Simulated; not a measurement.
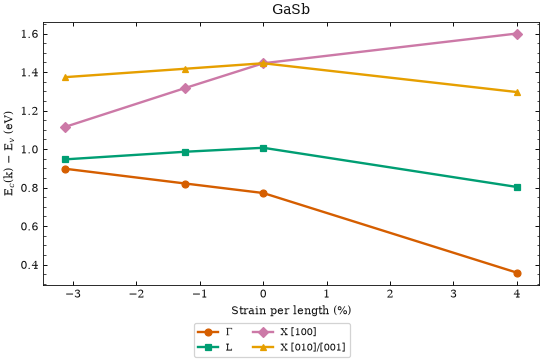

Lowest conduction level at each named k point, counted from the valence-band top at Γ.

System: zincblende GaSb, space group F-43m (No. 216), 2 atoms in the primitive cell, relaxed with r2SCAN; unstrained, cubic a = 6.132 Å. The cell is strained along x with the other two lengths held; symmetry fixes the atoms. Points keep the names of the unstrained cell; those that the strain makes unlike carry their directions on the cubic axes x, y, z. Computed with an electronic-structure code: HSE06, built-in PAW set, no spin polarisation, no spin-orbit coupling, 6×6×6 k mesh, 420 eV cutoff, Fermi-Dirac smearing of 0.02 eV.

### How does the strain split the X points of the conduction band?

Unstrained, the X points are equivalent. At +4 % the lowest conduction level is 1.30 eV at X [010]/[001] and 1.60 eV at X [100] above the valence top, a splitting of 0.30 eV, or 76 meV for each 1 % of strain on average.

The values:
```csv
strain,Γ (eV),L (eV),X [100] (eV),X [010]/[001] (eV)
−3.12 %,0.90,0.95,1.12,1.37
−1.23 %,0.82,0.99,1.32,1.42
0 %,0.77,1.01,1.45,1.45
+4 %,0.36,0.80,1.60,1.30
```

The strain splits the threefold valence top at Γ, and levels count from its highest part. Spin-orbit coupling is left out, which matters for Sb. The PAW data sets were made with another functional.

Timing: 4 timed runs behind this (HSE06 single point; inputs of 2 atoms) needed 30 s to 2 min of wall time each, on 2 to 4 threads of AMD EPYC 7R13 (Zen 3) or Intel Xeon Platinum 8488C (Sapphire Rapids), where recorded, plus one NVIDIA H100 GPU for one of the runs. Some hosts were shared with other jobs. The program was a development build.
